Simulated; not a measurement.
# Geometry relaxation, with input and output: Ta₃N (part 1 of 2)

System: Ta₃N (I4/mmm, 4 atoms in the cell).
Method: DFT r2SCAN, scalar-relativistic, plane waves, PAW, no spin polarisation.

The structure was built on a prototype by a generator; it need not be a known phase. It belongs to a series of runs on one base structure; here: TiAl3 (D0_22) type (I4/mmm, No. 139).

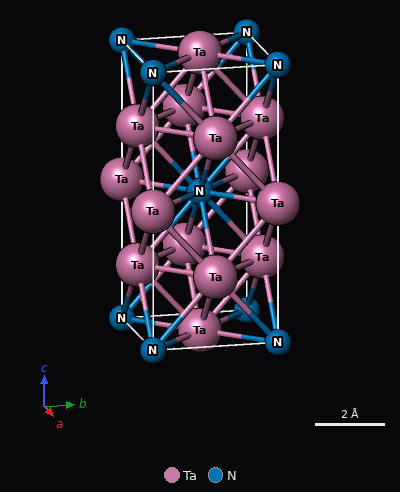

*The starting structure (ball-and-stick view of the cell 2 times as large as that of the calculation, set on its symmetry axes, seen slightly off an axis).*

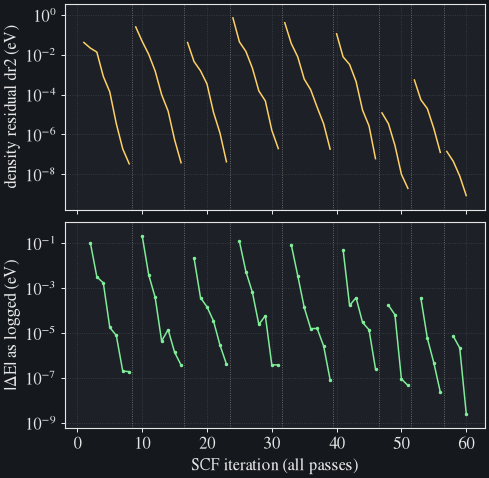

*Convergence of the self-consistent field: density residual dr2 and size of the energy change against the SCF iteration. The dotted lines part the SCF passes of the relaxation: geometry steps, rejected trials and re-solves on a re-selected basis.*

The 9 passes take 4 to 8 iterations each, 60 in all.

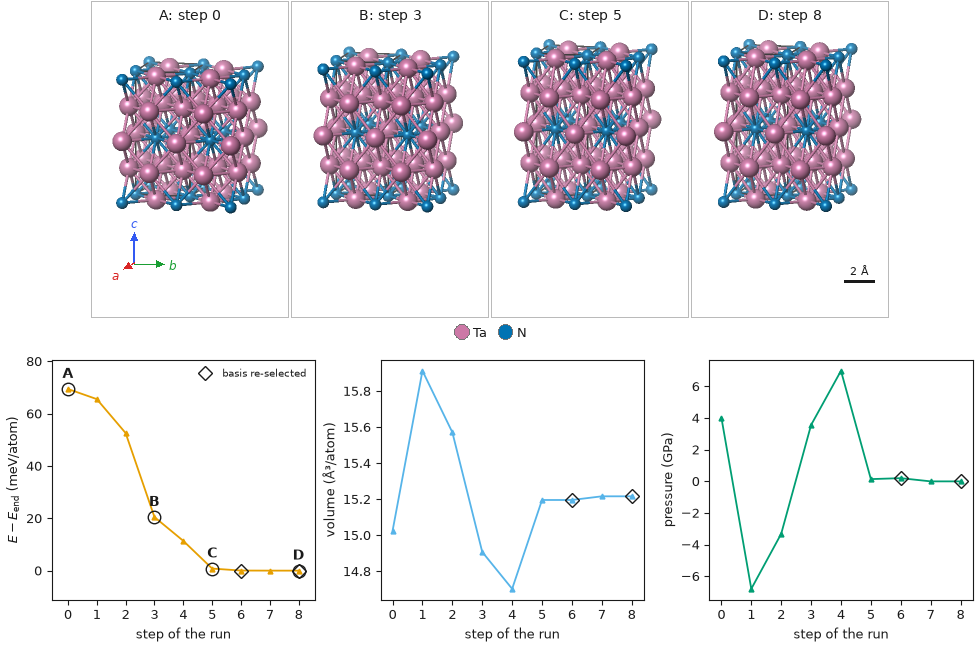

*Frames of the relaxation (ball-and-stick view of the cell 2 times as large as that of the calculation, set on its symmetry axes, repeated 2 × 2 × 1, seen slightly off an axis) above the curves, on which the letters mark them (the first geometry is step 0 here and step 1 in the log).*

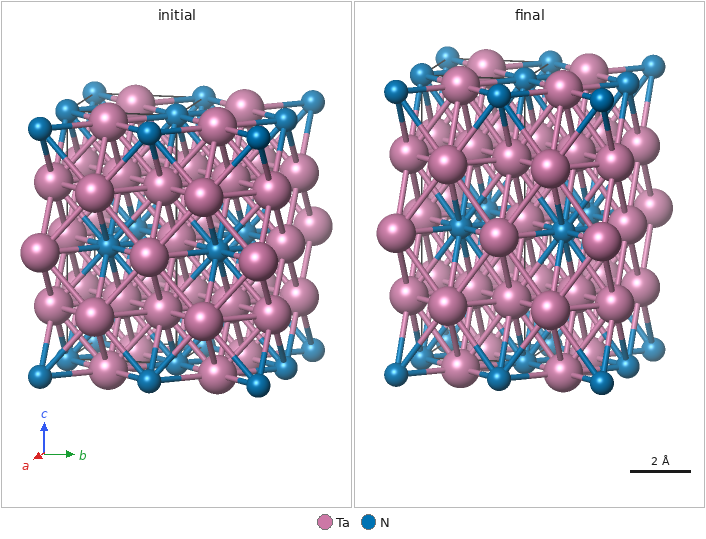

*Before (left) and after (right) the relaxation, at one scale (ball-and-stick view of the cell 2 times as large as that of the calculation, set on its symmetry axes, repeated 2 × 2 × 1, seen slightly off an axis).*

The atoms keep their places relative to the cell (all moves are under 0.005 Å). Cell: a = b 3.775 → 3.557 Å (−5.8 %), c 8.433 → 9.621 Å (+14.1 %). Volume +1.3 %. Distances before and after: Ta1–Ta2 2.830 → 2.991 Å, Ta2–N4 2.830 → 2.991 Å, Ta1–N4 2.670 → 2.515 Å, Ta2–Ta3 2.670 → 2.515 Å. The space group stays I4/mmm (No. 139). The energy falls by 69.4 meV per atom in 6 geometry steps. All forces vanish by symmetry, so only the cell relaxes. Pressure: 4.02 GPa at the start and −0.01 GPa at the end. The energy change given includes the shifts at the re-selections in mid-walk, which come without any move. A last SCF at the same geometry on a re-selected plane-wave basis shifts the energy by next to nothing (0.0 meV per atom). (Atoms are counted from 1 in the order of the input.)

These pictures come from the run below.

The input
```yaml
crystal:
  lattice:
    - [-1.8876571203, 1.8876571203, 4.2165847362]
    - [1.8876571203, -1.8876571203, 4.2165847362]
    - [1.8876571203, 1.8876571203, -4.2165847362]
  atoms:
    - { symbol: Ta, position: [0.5, 0.5, 0.0] }
    - { symbol: Ta, position: [0.25, 0.75, 0.5] }
    - { symbol: Ta, position: [0.75, 0.25, 0.5] }
    - { symbol: "N", position: [0.0, 0.0, 0.0] }
basis:
  ecutwfc: 500
kpoints:
  mp_grid: { grid: [6, 6, 6] }
hamiltonian:
  xc: r2scan
scf:
  occupations: { method: gaussian, width: 0.1 }
  lower_state_search: "off"
output:
  forces: true
  stress: true
  eigenvalues: true
relax:
  adjacent_minimum: "off"
  f_tol: 0.04
  max_steps: 70
  cell: { stress_tol: 0.4 }
```

Launch command:
```bash
dft run input.yaml --threads 1 --pin off --max-ram 2560MiB --backend cpu --events-out ev --progress --plain --runs-dir out
```

What the program printed
```
Engine: dft, x86_64-unknown-linux-gnu
Pseudopotentials: kind: paw
Pseudopotential: Ta, paw, valence charge 13, recommended cutoff 500 eV (meta_gga), Ta.paw
Pseudopotential: N, paw, valence charge 5, recommended cutoff 500 eV (meta_gga), N.paw
Functional definition: r2SCAN
  parameter k0 = 0.174
  parameter k1 = 0.065
  parameter a1 = 4.9479
  exchange = r2scan_x(k0 = k0, k1 = k1, a1 = a1)
  correlation = r2scan_c
Crystal: 4 atoms, lattice volume = 60.099 Å³
Basis set: ecut = 500 eV, 1555 PW (Γ), exchange–correlation on 160×160×160 points (64 copies of the dense FFT grid, shifted against one another)
Bands: 27, of which v1, the nominal top of the filled ones, is band 22 counted from 1 (21 counted from 0)
Symmetry: 16 space group operations
Space group: I4/mmm (ITA 139), of the structure as read, at distance tolerance 3.9e-5 Å
k-points: 30 of 216
Non-local potential: Ta, projectors of the file, l = 0: 3, l = 1: 2, l = 2: 2, l = 3: 1
Non-local potential: N, projectors of the file, l = 0: 2, l = 1: 2, l = 2: 1
PAW form: soft (Blöchl's): semilocal exchange-correlation on the pseudo side does not see the compensation charge
PAW frozen core: Ta, regenerated for the run's functional (the file was generated under x = pbe(κ = 0.804, μ = 0.2195149727645171), c = pbe(β = 0.06672455060314922))
PAW frozen core: N, regenerated for the run's functional (the file was generated under x = pbe(κ = 0.804, μ = 0.2195149727645171), c = pbe(β = 0.06672455060314922))
PAW one-centre angular grid: Ta, 590 points (default); XC on 160 Gauss nodes
PAW one-centre angular grid: N, 302 points (default); XC on 160 Gauss nodes
Initial density: superposition of atomic densities (neutral atoms: chi_scale 0, normalization atom), corrected by the library's trained network
Initial wavefunctions: pseudopotential atomic-orbital guess
Functional: x = r2scan, c = r2scan; τ floored in thin density (d = 2e-4 eV/Å³)
SCF iter   1: F=-30213.714746 eV  HF=-30213.628059 eV  |F-HF|=8.67e-2  |Δ(HF+E_count)|=         —  Δρ=1.01e-2  dr2=4.09e-2  dr2_τ=7.69e-2  ethr=1.77e-3  ⟨swp⟩=5.5  Hψ=3588  notcnv=0
preconditioner: auto → Kerker (q_TF=auto, 2.590 Å⁻¹)  [metal: Δε(μ)=0.034 eV  Ē_g=6.102 eV  σ=0.100 eV  W_gap=0.19  n_scr=14 (ndim 8)  ℏωp=21.4 eV  f_vac=0.000  D(μ)=2.70/eV (n_scr^D=30)]
SCF iter   2: F=-30213.725155 eV  HF=-30213.731721 eV  |F-HF|=6.57e-3  |Δ(HF+E_count)|=   1.04e-1  Δρ=6.61e-3  dr2=2.14e-2  dr2_τ=1.32e-3  ethr=9.29e-5  ⟨swp⟩=2.0  Hψ=1564  notcnv=0  defer=6
SCF iter   3: F=-30213.724156 eV  HF=-30213.734868 eV  |F-HF|=1.07e-2  |Δ(HF+E_count)|=   3.15e-3  Δρ=4.80e-3  dr2=1.35e-2  dr2_τ=2.83e-3  ethr=4.87e-5  ⟨swp⟩=2.0  Hψ=1226  notcnv=0  defer=6
SCF iter   4: F=-30213.732749 eV  HF=-30213.733190 eV  |F-HF|=4.41e-4  |Δ(HF+E_count)|=   1.68e-3  Δρ=1.24e-3  dr2=8.11e-4  dr2_τ=8.53e-5  ethr=3.08e-5  ⟨swp⟩=2.0  Hψ=1103  notcnv=0  defer=6
SCF iter   5: F=-30213.733132 eV  HF=-30213.733207 eV  |F-HF|=7.52e-5  |Δ(HF+E_count)|=   1.74e-5  Δρ=3.71e-4  dr2=1.35e-4  dr2_τ=8.53e-6  ethr=1.84e-6  ⟨swp⟩=2.0  Hψ=1199  notcnv=0  defer=6
SCF iter   6: F=-30213.733216 eV  HF=-30213.733215 eV  |F-HF|=6.52e-7  |Δ(HF+E_count)|=   7.73e-6  Δρ=7.80e-5  dr2=3.50e-6  dr2_τ=7.34e-7  ethr=3.06e-7  ⟨swp⟩=2.0  Hψ=1219  notcnv=0  defer=6
SCF iter   7: F=-30213.733215 eV  HF=-30213.733215 eV  |F-HF|=1.40e-7  |Δ(HF+E_count)|=   1.98e-7  Δρ=1.93e-5  dr2=1.87e-7  dr2_τ=1.16e-8  ethr=7.95e-9  ⟨swp⟩=2.0  Hψ=1115  notcnv=0  defer=9
SCF iter   8: F=-30213.733215 eV  HF=-30213.733215 eV  |F-HF|=1.15e-8  |Δ(HF+E_count)|=   1.88e-7  Δρ=5.71e-6  dr2=3.34e-8  dr2_τ=1.45e-9  ethr=2.27e-10  ⟨swp⟩=6.8  Hψ=2918  notcnv=0
SCF 1 converged in 8 iterations: F = -30213.733215 eV  dr2 = 3.34e-8
  greatest PAW one-centre occupation: 0.998 electrons in one spin orbital (limit 2), on the Ta atom at site 2 (counted from 0), in its partial waves of l = 0
relax step   1: F+E_penalty+E_count = -30213.73321493 eV  Δ(F+E_penalty+E_count) = +0.000e0 eV  max|allowed force component| = 6.505e-19 eV/Å  Δτ_max = 0.0000 Å  P = +4.018 GPa  Ω = 60.099 Å³  (8 SCF iters, dr2 threshold 1.00e-7 eV, accepted)
Crystal: 4 atoms, lattice volume = 63.649 Å³
Basis set: ecut = 500 eV, 1637 PW (Γ), exchange–correlation on 160×160×160 points (64 copies of the dense FFT grid, shifted against one another)
Initial density: handed on by an earlier stage of this run
Initial wavefunctions: those handed on with the density
iter 1 solved again at ethr=5.65e-4 eV; its pass at ethr=3.10e-3 eV (dr2=2.49e-1 eV) is discarded
SCF iter   1: F=-30213.547124 eV  HF=-30213.542876 eV  |F-HF|=4.25e-3  |Δ(HF+E_count)|=         —  Δρ=1.44e-2  dr2=2.48e-1  dr2_τ=1.85e-1  ethr=5.65e-4  ⟨swp⟩=1.0  Hψ=5315  notcnv=0
preconditioner: auto → Kerker (q_TF=auto, 2.565 Å⁻¹)  [metal: Δε(μ)=0.038 eV  Ē_g=5.866 eV  σ=0.100 eV  W_gap=0.21  n_scr=14 (ndim 8)  ℏωp=20.8 eV  f_vac=0.000  D(μ)=3.35/eV (n_scr^D=32)]
SCF iter   2: F=-30213.728123 eV  HF=-30213.752181 eV  |F-HF|=2.41e-2  |Δ(HF+E_count)|=   2.09e-1  Δρ=9.03e-3  dr2=4.64e-2  dr2_τ=1.71e-2  ethr=5.63e-4  ⟨swp⟩=2.1  Hψ=1381  notcnv=0
SCF iter   3: F=-30213.746358 eV  HF=-30213.748295 eV  |F-HF|=1.94e-3  |Δ(HF+E_count)|=   3.89e-3  Δρ=3.86e-3  dr2=1.05e-2  dr2_τ=3.52e-4  ethr=1.06e-4  ⟨swp⟩=2.0  Hψ=1214  notcnv=0  defer=1
SCF iter   4: F=-30213.747804 eV  HF=-30213.748676 eV  |F-HF|=8.72e-4  |Δ(HF+E_count)|=   3.81e-4  Δρ=1.06e-3  dr2=1.52e-3  dr2_τ=2.13e-4  ethr=2.38e-5  ⟨swp⟩=2.0  Hψ=1220  notcnv=0  defer=1
SCF iter   5: F=-30213.748634 eV  HF=-30213.748672 eV  |F-HF|=3.83e-5  |Δ(HF+E_count)|=   4.33e-6  Δρ=3.83e-4  dr2=9.87e-5  dr2_τ=6.77e-6  ethr=3.46e-6  ⟨swp⟩=2.0  Hψ=1173  notcnv=0  defer=1
SCF iter   6: F=-30213.748679 eV  HF=-30213.748686 eV  |F-HF|=6.69e-6  |Δ(HF+E_count)|=   1.39e-5  Δρ=1.26e-4  dr2=1.48e-5  dr2_τ=2.19e-6  ethr=2.24e-7  ⟨swp⟩=2.0  Hψ=1111  notcnv=0  defer=1
SCF iter   7: F=-30213.748687 eV  HF=-30213.748687 eV  |F-HF|=2.36e-7  |Δ(HF+E_count)|=   1.37e-6  Δρ=2.76e-5  dr2=5.39e-7  dr2_τ=1.50e-8  ethr=3.36e-8  ⟨swp⟩=2.0  Hψ=1114  notcnv=0  defer=1
SCF iter   8: F=-30213.748688 eV  HF=-30213.748688 eV  |F-HF|=9.54e-9  |Δ(HF+E_count)|=   3.67e-7  Δρ=6.99e-6  dr2=3.78e-8  dr2_τ=1.60e-9  ethr=9.09e-10  ⟨swp⟩=6.1  Hψ=3361  notcnv=0
SCF 2 converged in 8 iterations: F = -30213.748688 eV  dr2 = 3.78e-8
relax step   2: F+E_penalty+E_count = -30213.74868757 eV  Δ(F+E_penalty+E_count) = -1.547e-2 eV  max|allowed force component| = 6.505e-18 eV/Å  Δτ_max = 0.0000 Å  P = -6.797 GPa  Ω = 63.649 Å³  energy of the carried Pulay correction = -1.352e-3 eV  (8 SCF iters, dr2 threshold 4.00e-7 eV, accepted)
Crystal: 4 atoms, lattice volume = 62.284 Å³
Basis set: ecut = 500 eV, 1605 PW (Γ), exchange–correlation on 160×160×160 points (64 copies of the dense FFT grid, shifted against one another)
iter 1 solved again at ethr=9.09e-5 eV; its pass at ethr=3.10e-3 eV (dr2=4.00e-2 eV) is discarded
SCF iter   1: F=-30213.767644 eV  HF=-30213.779672 eV  |F-HF|=1.20e-2  |Δ(HF+E_count)|=         —  Δρ=5.10e-3  dr2=4.08e-2  dr2_τ=2.03e-2  ethr=9.09e-5  ⟨swp⟩=1.7  Hψ=4378  notcnv=0
preconditioner: auto → Kerker (q_TF=auto, 2.575 Å⁻¹)  [metal: Δε(μ)=0.086 eV  Ē_g=5.948 eV  σ=0.100 eV  W_gap=0.45  n_scr=14 (ndim 8)  ℏωp=21.0 eV  f_vac=0.000  D(μ)=3.44/eV (n_scr^D=32)]
SCF iter   2: F=-30213.798751 eV  HF=-30213.801103 eV  |F-HF|=2.35e-3  |Δ(HF+E_count)|=   2.14e-2  Δρ=2.70e-3  dr2=4.53e-3  dr2_τ=2.07e-3  ethr=9.09e-5  ⟨swp⟩=2.0  Hψ=1176  notcnv=0
SCF iter   3: F=-30213.799967 eV  HF=-30213.800734 eV  |F-HF|=7.67e-4  |Δ(HF+E_count)|=   3.69e-4  Δρ=1.06e-3  dr2=1.55e-3  dr2_τ=4.32e-5  ethr=1.03e-5  ⟨swp⟩=2.0  Hψ=1160  notcnv=0
SCF iter   4: F=-30213.800375 eV  HF=-30213.800590 eV  |F-HF|=2.15e-4  |Δ(HF+E_count)|=   1.44e-4  Δρ=4.14e-4  dr2=3.38e-4  dr2_τ=1.92e-5  ethr=3.53e-6  ⟨swp⟩=2.2  Hψ=1153  notcnv=0
SCF iter   5: F=-30213.800551 eV  HF=-30213.800556 eV  |F-HF|=4.32e-6  |Δ(HF+E_count)|=   3.41e-5  Δρ=1.08e-4  dr2=1.29e-5  dr2_τ=8.28e-7  ethr=7.69e-7  ⟨swp⟩=2.0  Hψ=1064  notcnv=0
SCF iter   6: F=-30213.800558 eV  HF=-30213.800559 eV  |F-HF|=2.14e-7  |Δ(HF+E_count)|=   2.87e-6  Δρ=4.19e-5  dr2=1.18e-6  dr2_τ=1.86e-7  ethr=2.94e-8  ⟨swp⟩=2.0  Hψ=1091  notcnv=0
SCF iter   7: F=-30213.800559 eV  HF=-30213.800559 eV  |F-HF|=4.92e-8  |Δ(HF+E_count)|=   4.03e-7  Δρ=8.61e-6  dr2=4.24e-8  dr2_τ=2.62e-9  ethr=9.09e-10  ⟨swp⟩=6.5  Hψ=3382  notcnv=0
SCF 3 converged in 7 iterations: F = -30213.800559 eV  dr2 = 4.24e-8
relax step   3: F+E_penalty+E_count = -30213.80055908 eV  Δ(F+E_penalty+E_count) = -5.187e-2 eV  max|allowed force component| = 6.939e-18 eV/Å  Δτ_max = 0.0000 Å  P = -3.320 GPa  Ω = 62.284 Å³  energy of the carried Pulay correction = -8.551e-4 eV  (7 SCF iters, dr2 threshold 4.00e-7 eV, accepted)
Crystal: 4 atoms, lattice volume = 59.629 Å³
Basis set: ecut = 500 eV, 1517 PW (Γ), exchange–correlation on 160×160×160 points (64 copies of the dense FFT grid, shifted against one another)
iter 1 solved again at ethr=1.57e-3 eV; its pass at ethr=3.10e-3 eV (dr2=6.91e-1 eV) is discarded
SCF iter   1: F=-30213.403562 eV  HF=-30213.804049 eV  |F-HF|=4.00e-1  |Δ(HF+E_count)|=         —  Δρ=1.97e-2  dr2=6.98e-1  dr2_τ=2.24e-1  ethr=1.57e-3  ⟨swp⟩=1.0  Hψ=5540  notcnv=0
preconditioner: auto → Kerker (q_TF=auto, 2.594 Å⁻¹)  [metal: Δε(μ)=0.008 eV  Ē_g=6.244 eV  σ=0.100 eV  W_gap=0.04  n_scr=14 (ndim 8)  ℏωp=21.5 eV  f_vac=0.000  D(μ)=2.78/eV (n_scr^D=32)]
SCF iter   2: F=-30213.909219 eV  HF=-30213.924213 eV  |F-HF|=1.50e-2  |Δ(HF+E_count)|=   1.20e-1  Δρ=6.54e-3  dr2=4.40e-2  dr2_τ=1.71e-2  ethr=1.57e-3  ⟨swp⟩=2.2  Hψ=1291  notcnv=0
SCF iter   3: F=-30213.921651 eV  HF=-30213.929607 eV  |F-HF|=7.96e-3  |Δ(HF+E_count)|=   5.39e-3  Δρ=3.39e-3  dr2=1.46e-2  dr2_τ=8.75e-4  ethr=1.00e-4  ⟨swp⟩=1.6  Hψ=1208  notcnv=0  defer=2
SCF iter   4: F=-30213.928314 eV  HF=-30213.928963 eV  |F-HF|=6.49e-4  |Δ(HF+E_count)|=   6.44e-4  Δρ=1.61e-3  dr2=2.13e-3  dr2_τ=3.46e-4  ethr=3.33e-5  ⟨swp⟩=2.2  Hψ=1097  notcnv=0  defer=2
SCF iter   5: F=-30213.928947 eV  HF=-30213.928939 eV  |F-HF|=7.99e-6  |Δ(HF+E_count)|=   2.37e-5  Δρ=5.28e-4  dr2=1.52e-4  dr2_τ=5.21e-6  ethr=4.84e-6  ⟨swp⟩=2.0  Hψ=1234  notcnv=0  defer=2
SCF iter   6: F=-30213.928962 eV  HF=-30213.928998 eV  |F-HF|=3.52e-5  |Δ(HF+E_count)|=   5.81e-5  Δρ=1.75e-4  dr2=4.82e-5  dr2_τ=1.72e-6  ethr=3.46e-7  ⟨swp⟩=2.0  Hψ=1114  notcnv=0  defer=2
SCF iter   7: F=-30213.928997 eV  HF=-30213.928997 eV  |F-HF|=5.01e-7  |Δ(HF+E_count)|=   3.76e-7  Δρ=4.41e-5  dr2=1.62e-6  dr2_τ=2.37e-7  ethr=1.10e-7  ⟨swp⟩=2.0  Hψ=1033  notcnv=0  defer=2
SCF iter   8: F=-30213.928998 eV  HF=-30213.928998 eV  |F-HF|=4.73e-8  |Δ(HF+E_count)|=   3.74e-7  Δρ=1.48e-5  dr2=1.95e-7  dr2_τ=2.55e-9  ethr=9.09e-10  ⟨swp⟩=7.5  Hψ=3444  notcnv=0
SCF 4 converged in 8 iterations: F = -30213.928998 eV  dr2 = 1.95e-7
relax step   4: F+E_penalty+E_count = -30213.92899753 eV  Δ(F+E_penalty+E_count) = -1.284e-1 eV  max|allowed force component| = 6.939e-18 eV/Å  Δτ_max = 0.0000 Å  P = +3.557 GPa  Ω = 59.629 Å³  energy of the carried Pulay correction = +1.029e-4 eV  (8 SCF iters, dr2 threshold 4.00e-7 eV, accepted)
Crystal: 4 atoms, lattice volume = 58.811 Å³
Basis set: ecut = 500 eV, 1509 PW (Γ), exchange–correlation on 160×160×160 points (64 copies of the dense FFT grid, shifted against one another)
iter 1 solved again at ethr=9.02e-4 eV; its pass at ethr=3.10e-3 eV (dr2=3.97e-1 eV) is discarded
```

Cost: the r2SCAN cell relaxation behind this (4 atoms in its input) took 37 s of wall time on one thread of Intel Xeon 6975P-C (Granite Rapids), with a peak memory of 0.69 GiB. The host was shared, and the program was a development build.
